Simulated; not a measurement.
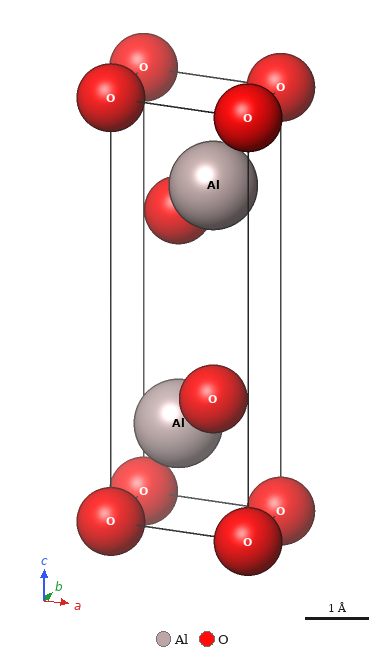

Crystal structure, spheres-only style, seen slightly off an axis. Lines trace the edges of the conventional unit cell.

Al2O3, space group P-3m1 (No. 164), a = 2.864 Å, b = 2.864 Å, c = 6.833 Å, α = 90.00°, β = 90.00°, γ = 120.00°. The cell started as a structure type filled with these elements by a generator (whether the compound takes this form wasn't checked). Earlier steps of the study, as a rule a relaxation of our own, may have changed the cell and positions, so they can lie some per cent off the listed ones. An electronic-structure calculation with the program was run on it.

This one geometry was computed with an electronic-structure code (DFT, plane waves, PAW) at six levels of theory: PBE, LDA, r2SCAN, dielectric-dependent PBE0 (fraction 1/eps_inf of PBE), LC-wPBE and HSE06. It was relaxed beforehand with r2SCAN.

### Which level gives the highest pressure at this volume, and what does that say about its equilibrium volume?

Highest: PBE (6.5 GPa), which points to the largest equilibrium volume. Lowest, with the smallest volume: LDA (-3.9 GPa). Levels within 0.5 GPa of each other can't be told apart.

### How does the band gap change with the level of theory?

LDA: a gap of 4.72 eV, indirect; PBE: a gap of 4.80 eV, indirect; r2SCAN: a gap of 5.65 eV, indirect; HSE06: a gap of 6.59 eV, indirect; dielectric-dependent PBE0 (fraction 1/eps_inf of PBE): a gap of 8.15 eV, indirect; LC-wPBE: a gap of 12.36 eV, indirect.

### Collect the results in a table.

| level | cutoff (eV) | k-mesh of the run's cell | gap (eV) | pressure (GPa) |
| --- | --- | --- | --- | --- |
| PBE | 420 | 12×12×4 | 4.80 | 6.5 |
| LDA | 420 | 12×12×4 | 4.72 | -3.9 |
| r2SCAN | 500 | 12×12×4 | 5.65 | 0.0 |
| dielectric-dependent PBE0 (fraction 1/eps_inf of PBE) | 420 | 6×6×2 | 8.15 | -2.7 |
| LC-wPBE | 420 | 6×6×2 | 12.36 | -1.3 |
| HSE06 | 420 | 6×6×2 | 6.59 | -0.6 |

Gaps are taken on the k-mesh, the band path or extra points of each run.

Cost: 6 timed runs behind this (inputs of 5 atoms) took 1.7 to 24 s of wall time each (median 6.4 s), on 2 threads of AMD EPYC 7R13 (Zen 3), plus one NVIDIA H100 GPU for 3 of the runs. Among them: LDA single point, 1.7 s on 2 threads; PBE band structure, 1.8 s on 2 threads; r2SCAN single point, 3.1 s on 2 threads; LC-wPBE single point, 9.6 s on one NVIDIA H100 GPU, with 2 threads; HSE06 single point, 24 s on one NVIDIA H100 GPU, with 2 threads. The times give a sense of scale, and aren't a controlled comparison. The hosts were shared, so the times are rough. The program was a development build.
